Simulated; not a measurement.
```yaml
crystal:
  lattice:
    - [3.82421, -3.82421, 0.00000]
    - [0.00000, 0.00000, -6.39050]
    - [3.81550, 3.81550, 0.00000]
  atoms:
    - { symbol: Nd, position: [0.50000, 0.50000, 0.00000] }
    - { symbol: Nd, position: [0.00000, 0.00000, 0.00000] }
    - { symbol: C, position: [0.00000, 0.60134, 0.00000] }
    - { symbol: C, position: [0.50000, 0.10134, 0.00000] }
    - { symbol: C, position: [0.50000, 0.89866, 0.00000] }
    - { symbol: C, position: [0.00000, 0.39866, 0.00000] }
    - { symbol: Nd, position: [0.00000, 0.50000, 0.50000] }
    - { symbol: Nd, position: [0.50000, 0.00000, 0.50000] }
    - { symbol: C, position: [0.50000, 0.60134, 0.50000] }
    - { symbol: C, position: [0.00000, 0.10134, 0.50000] }
    - { symbol: C, position: [0.00000, 0.89866, 0.50000] }
    - { symbol: C, position: [0.50000, 0.39866, 0.50000] }
```

Space group Fmmm (the run itself found Cmmm); started from the CaC2 prototype; the SCF solution may not be the lowest one; Hubbard U of 4 eV on Nd f only; spin-polarised.

Theory: DFT PBE+U, scalar-relativistic, plane waves, PAW.

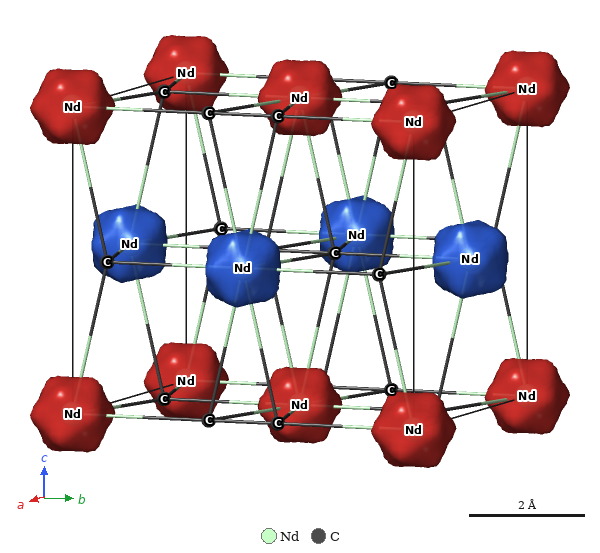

NdC2. Isosurfaces of the spin density (up minus down) at +0.6 (red) and −0.6 e/Å³ (blue), seen slightly off an axis. Sticks mark near contacts.

The density is the valence pseudo-density of a PAW calculation; it isn't the true density close to the nuclei.

Question: Which atoms carry the moments, and with what signs?

Answer: The largest spin moments sit on Nd: +2.9 μB (×2) and −3.0 μB (×2) in one cell of 12 atoms: antiferromagnetic in this solution, which needn't be the ground state, with every nearest magnetic neighbour opposed. The cell of the calculation (6 atoms) carries 0.0 μB of net spin moment.

Cost: the PBE+U single point behind this (6 atoms in its input) needed 25 s of wall time on 4 threads of Arm Neoverse V2, with a peak memory of 1 GiB. Command: `dft run input.yaml --threads 4 --pin off --max-ram 9216MiB --backend cpu --events-out ev --progress --plain --runs-dir out`. The host was shared, and the program was a development build.
